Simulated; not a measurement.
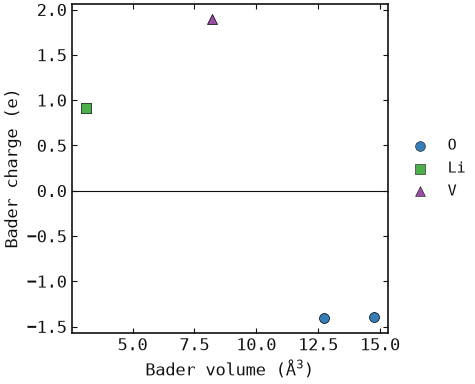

Bader charges of the atoms (positive: electrons lost), against the volumes of their basins.

System: LiVO₂, space group Pmmn (No. 59), 8 atoms in the cell.

```xyz
8
Lattice="2.8523 0.0000 0.0000 0.0000 5.8541 0.0000 0.0000 0.0000 4.6491" Properties=species:S:1:pos:R:3 pbc="T T T"
V     0.7131    3.7156    1.1623
V     2.1392    2.1385    3.4868
Li    0.7131    0.7376    1.1623
Li    2.1392    5.1165    3.4868
O     0.7131    0.8430    3.4868
O     2.1392    5.0111    1.1623
O     0.7131    3.5242    3.4868
O     2.1392    2.3299    1.1623
```

Computed with an electronic-structure code: DFT with r2SCAN, PAW plane waves, Ueff = 1.8 eV on V d, spin-polarised, 6×3×4 k mesh.

> What are the charges by element?

The Bader charges are V +1.89 e, Li +0.91 e and O −1.40 e. Summed over the cell, V gives up most (3.8 e) and O takes most (5.6 e).

> Which atoms take the most room?

O has the largest basins, 13.7 Å³ on average, and Li the smallest, 3.1 Å³.

This magnetic state lies 9 meV an atom above the lowest one found. The structure was built from a prototype or by substitution, so it need not be a known phase. The atoms aren't at rest in this cell (largest force 0.8 eV/Å), so the relaxed material can differ.

The run behind this (8 atoms in its input) took 3.4 min of wall time on one thread of Arm Neoverse V1, with a peak memory of 0.68 GiB. The command was `dft run input.yaml --threads 1 --pin off --max-ram 2560MiB --backend cpu --events-out ev --progress --plain --runs-dir out`. The host was shared, and the program was a development build.
